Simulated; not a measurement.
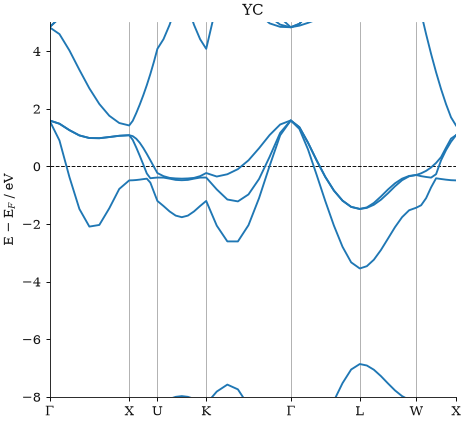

Write a caption that states what the plot shows.

Band structure of YC, space group Fm-3m, 2 atoms in the cell, a structure borrowed from another compound. Method: DFT with PBE, PAW plane waves, Ueff = 6.07 eV on Y d, no spin polarisation, 9×9×9 k mesh, 420 eV cutoff, Methfessel-Paxton smearing of 0.015 eV. Energies are counted from the Fermi level. The path runs straight from each named point to the next.

A metal: 3 bands cross the Fermi level along this path. Bands cross the Fermi level on Γ–X, X–U, K–Γ, Γ–L and W–X, and not on U–K and L–W. At X the nearest levels lie 0.48 eV below and 1.08 eV above the Fermi level.

The structure was built from a prototype or by substitution, so it need not be a known phase. The cell is at 63 GPa in this functional.

The run behind this (2 atoms in its input) took 9.8 s on one thread (processor not recorded). The program was a development build.
